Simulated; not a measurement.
**ZnSe₂: density, localisation and related maps**

```
Zn Se
1.0
     4.44274    0.00000    0.00000
     0.00000    9.17080    0.00000
     0.00000    0.00000    6.93155
Zn Se
4 8
Direct
  0.00000 0.00000 0.25000
  0.50000 0.50000 0.75000
  0.00000 0.00000 0.75000
  0.50000 0.50000 0.25000
  0.15801 0.38889 0.50000
  0.65801 0.88889 0.00000
  0.34199 0.11111 0.00000
  0.84199 0.61111 0.50000
  0.84199 0.38889 0.00000
  0.34199 0.88889 0.50000
  0.15801 0.61111 0.00000
  0.65801 0.11111 0.50000
```

Space group Ibam; a generated structure, not necessarily the stable one.

All numbers below come from DFT r2SCAN, scalar-relativistic, plane waves, PAW.

The density is the valence pseudo-density of a PAW calculation; it isn't the true density close to the nuclei.

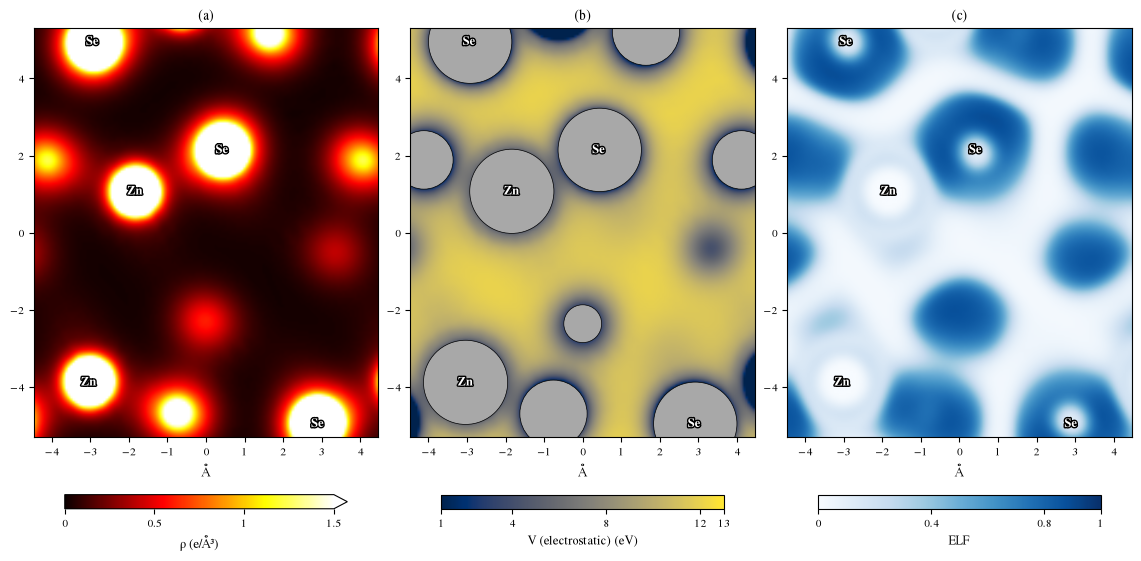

Figure 1. (a) valence charge density (pseudo); (b) electrostatic potential (local pseudopotential plus Hartree) felt by an electron; (c) electron localisation function on the (111) plane of the conventional cell. Grey discs cover the atomic cores in the potential map.

> Interpret the plot.

The plane passes through Zn and Se nuclei. Atoms just off the plane (Se, 0.6 Å away) can leave unmarked features too. Zn–Se (2.52 Å): ρ at the midpoint is about 0.43 e/Å³, with its minimum of 0.39 e/Å³ about 1.1 Å from Zn; the ELF is about 0.65 at the midpoint. Between the atoms the lowest density in this plane is 0.02 e/Å³. The ELF also peaks beside Se, away from the bonds: lone-pair regions. Outside the cores the potential energy rises away from the atoms and is highest about 2.1 Å from the nearest atoms; its zero is arbitrary.

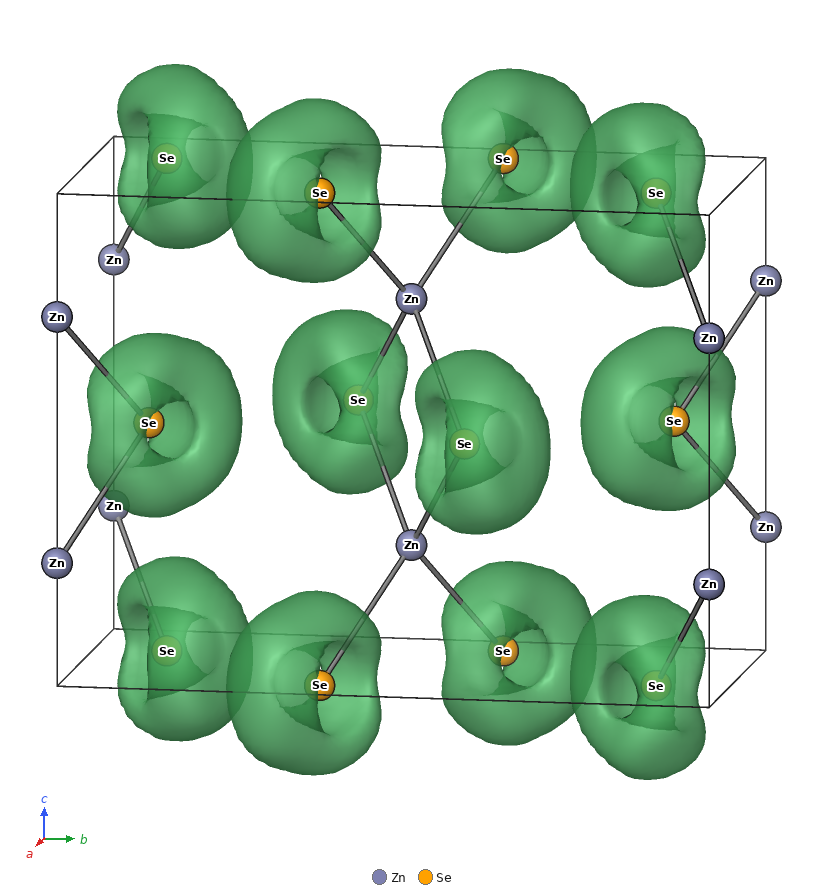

Figure 2. Isosurface of the electron localisation function at 0.75 (green), seen slightly off an axis. Only the valence region is drawn (cores and ρ < 0.01 e/Å³ removed). Sticks mark near contacts.

> What do the ELF domains correspond to?

At this value the surface marks out eight regions wrapped around Se (the valence shell of each), counted in one cell of 12 atoms. Regions shared between cells count once. Profiles from the grid: Se–Se (2.47 Å): the ELF peaks at about 0.70 between the atoms.

> Does the calculation make it a metal, or give it a gap?

It is gapped, with a Kohn–Sham gap of 1.1 eV at the computed k-points (the band edges may lie off the mesh, which would make the gap smaller).

> Which way does charge flow, and how much by Bader's partition?

Electrons move from Zn towards Se. Bader charges: Zn +0.82 and Se −0.41 e.

The r2SCAN single point behind this (6 atoms in its input) needed 4.9 min of wall time on one thread of Intel Xeon at 2.7 GHz, with a peak memory of 2 GiB. Command: `dft run input.yaml --threads 1 --pin off --max-ram 2560MiB --backend cpu --events-out ev --progress --plain --runs-dir out`. The host was shared, and the program was a development build.
